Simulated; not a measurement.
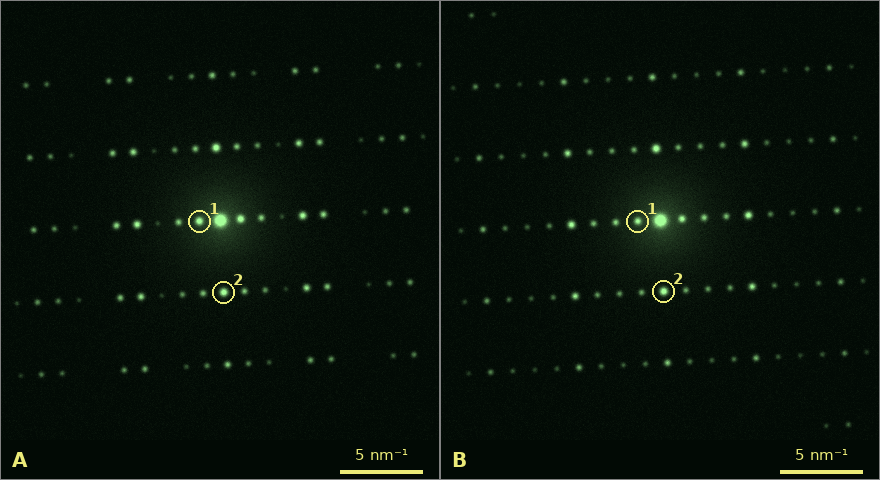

Kinematic electron diffraction patterns (120 kV, B = 0.5 Å², same scale) along [1-10] of the run's own cell, for the start and the end of one relaxation of YbI2 with DFT PBE, scalar-relativistic, plane waves, PAW. k mesh 8×8×6. The start is a generated model structure, and the relaxation ends in the nearest stationary point of its symmetry, not necessarily the ground state. Spot 1 is 0 0 -1 and spot 2 is 1 1 0 in both.

Start structure:

```
CELL_PARAMETERS angstrom
4.56016 0.00000 0.00000
-2.28008 3.94922 0.00000
0.00000 0.00000 7.35649
ATOMIC_POSITIONS crystal
Yb 0.00000 0.00000 0.00000
I 0.33333 0.66667 0.25200
I 0.66667 0.33333 0.74800
```

**Which pattern belongs to the start structure, and which to the relaxed one?**

B is the start: its cell gives d(1) = 7.356 Å, d(2) = 2.280 Å and an angle of 90.0°. A is the relaxed structure, with d(1) = 7.863 Å (+6.9 %), d(2) = 2.251 Å (-1.3 %) and 90.0°.

**Name reflections whose intensity changes strongly on relaxation.**

2 2 3, 0 0 6 fade out of sight; 0 0 3 goes from 15 to 0.34 % of the strongest spot; 0 0 5 goes from 4.1 to 30 % of the strongest spot; 0 0 9 goes from 0.71 to 9.2 % of the strongest spot.

**What did the relaxation do to the structure and the energy?**

The volume changed by +4.1 % to 45.99 Å³ an atom; with the mean shift removed, the atoms moved by up to 0.20 Å relative to the cell; the space group stayed P-3m1 (No. 164); the free energy fell by 15 meV an atom. Relaxed cell: a = 4.501 Å, b = 4.501 Å, c = 7.863 Å, α = 90.00°, β = 90.00°, γ = 120.00°.

The PBE cell relaxation behind this (3 atoms in its input) took 68 s (wall time) on 2 threads of Arm Neoverse V2, with a peak memory of 0.52 GiB. Command: `dft run input.yaml --threads 2 --pin off --max-ram 2662MiB --backend cpu --events-out ev --progress --plain --runs-dir out`. The host was shared, so the time is rough. The program was a development build.
